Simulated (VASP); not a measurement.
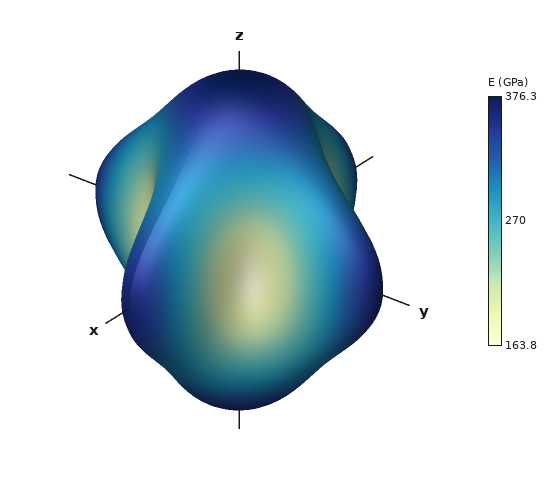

The picture above shows the Young's modulus as a surface whose radius and colour give its value in each direction for HfSiO₄, space group I4_1/amd (No. 141) (cell built by us, not taken from a database).

The given structure:
```
CELL_PARAMETERS angstrom
-3.31047 3.31047 3.00298
3.31047 -3.31047 3.00298
3.31047 3.31047 -3.00298
ATOMIC_POSITIONS crystal
Hf 0.00000 0.00000 0.00000
Hf 0.75000 0.25000 0.50000
Si 0.50000 0.50000 0.00000
Si 0.25000 0.75000 0.50000
O 0.13364 0.31835 0.81529
O 0.50307 0.31835 0.18471
O 0.24693 0.93165 0.31529
O 0.61636 0.93165 0.68471
O 0.68165 0.86636 0.18471
O 0.68165 0.49693 0.81529
O 0.06835 0.38364 0.31529
O 0.06835 0.75307 0.68471
```

Calculation (VASP 6.6.1): plane-wave DFT, no spin polarisation; elastic constants in Voigt order on the axes of the given cell. Level: PBE.

```json
{"setting": "k mesh", "value": "6×6×6"}
{"setting": "occupations", "value": "Gaussian"}
{"setting": "smearing width", "value": "0.03 eV"}
{"setting": "potentials", "value": "VASP PAW PBE potentials, recommended"}
{"setting": "wave cutoff", "value": "520 eV"}
{"setting": "read at", "value": "relaxed cell"}
```

The cell shown is the relaxed one, at which the result was read.

How anisotropic is Young's modulus?

Over all directions E runs from 164 to 376 GPa, a ratio of 2.3.

What is E along the Cartesian axes and along their diagonal?

E is 362 GPa along x, 362 GPa along y and 376 GPa along z, and 213 GPa along the body diagonal x + y + z.

Cost: the PBE elastic-constant run behind this (12 atoms in its input) took 29 min on 4 MPI ranks of Intel Xeon 6975P-C (Granite Rapids). The command was `mpirun -np 4 vasp_std > vasp.out`. The host was shared with other jobs.
